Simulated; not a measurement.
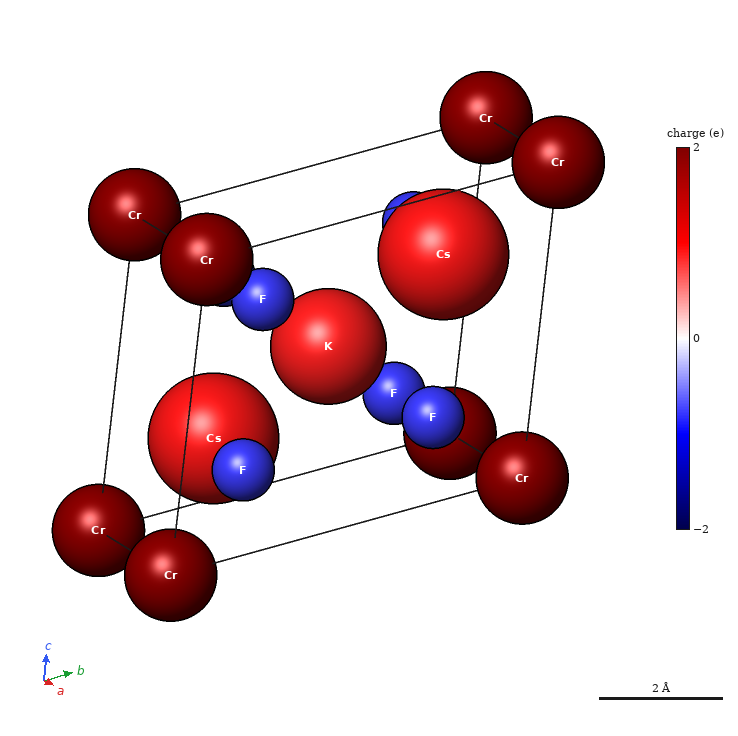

Structure drawing (spheres-only), viewed slightly off an axis. The frame is the simulation cell; atoms at its boundary are shown with their periodic copies. The atoms of this Cs₂KCrF₆ cell are coloured by their Bader charge.

Calculation details: DFT, PAW plane waves, PBEsol; plane waves up to 420 eV, 5×5×5 k-points, Fermi-Dirac smearing of 0.1 eV, collinear spins. The state is ferromagnetic.

### Describe the charge distribution among the elements.

Most positive: Cr; most negative: F. Charges: about Cs +0.9 e; K +0.9 e; Cr +1.9 e; F -0.8 e.

The model is a generated cell, made by putting these elements into a known structure type (the compound may or may not exist in this form); its atoms and cell weren't optimised. A calculation with the program used it as input.

At this level of theory the cell isn't at rest (stretched, at -6 GPa and force components up to 2.1 eV/Å), so its distances can differ from those at equilibrium, the more so the softer the solid, and its magnetic state may change on relaxation.

Time and hardware: the run behind this (10 atoms in its input) took 26 s of wall time on 2 threads (processor not recorded). The program was a development build.
